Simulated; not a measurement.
CdS

The calculation's input:

```
crystal:
  lattice:
    - [0.0, 2.8804305462, 3.0234619263]
    - [2.8804305462, 0.0, 3.0234619263]
    - [2.8804305462, 2.8804305462, 0.0]
  atoms:
    - { symbol: Cd, position: [0.0, 0.0, 0.0] }
    - { symbol: S, position: [0.25, 0.25, 0.25] }
kpoints:
  mp_grid: { grid: [8, 8, 8] }
  band_path:
    path:
      - [0.0, 0.0, 0.0]
      - [-0.5, -0.5, 0.0]
      - [-0.375, -0.375, 0.25]
      - [-0.375, 0.0, 0.375]
      - [0.0, 0.0, 0.5]
      - [-0.5, -0.25, 0.25]
    npoints: 1
hamiltonian:
  xc: r2scan
scf:
  occupations: { method: fermi_dirac, width: 0.02 }
  n_extra_bands: 8
magnetization:
  noncollinear: true
  spin_orbit: true
output:
  forces: true
  stress: true
  eigenvalues: true
  write_density: true
  write_potential: true
  elf: true
  volumetric_format: npy
```

Below, planes, directions and counts refer to the conventional cell (a = 4.07 Å, b = 4.07 Å, c = 6.05 Å, α = 90.00°, β = 90.00°, γ = 90.00°).

Space group I-4m2; started from the zincblende prototype, which need not be the ambient phase; changed on purpose from its base cell (epitaxial xy strain -2.0%).

Theory: DFT, r2SCAN with spin-orbit coupling, plane waves, PAW.

**What will maps of the valence pseudo-density and electron localisation function show?**

Cd–S (2.54 Å): the density is about 0.41 e/Å³ at the midpoint; the ELF peaks at about 0.90 in the valence shell of S, 0.8 Å from its nucleus, and is about 0.35 at the midpoint.

**Metal or insulator at this level of theory?**

It is gapped, with a Kohn–Sham gap of 1.5 eV at the computed k-points, an upper bound to the gap of this method.

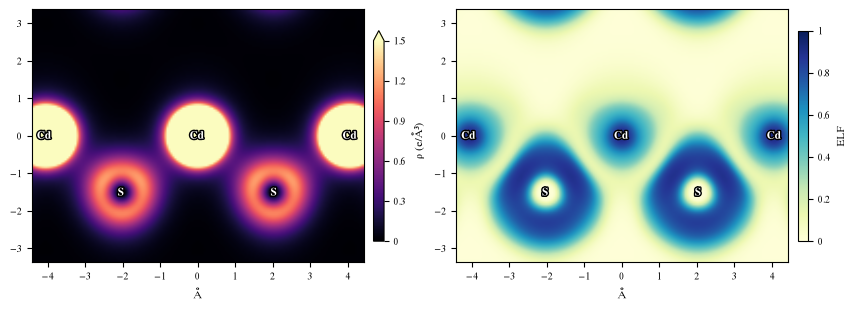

Computed valence pseudo-density and electron localisation function on the (100) plane of the conventional cell, in this order. 

Cost: the run behind this (2 atoms in its input) took 20 s of wall time on one NVIDIA H100 GPU, with 2 threads of AMD EPYC 7R13 (Zen 3). The host was shared, and the program was a development build.
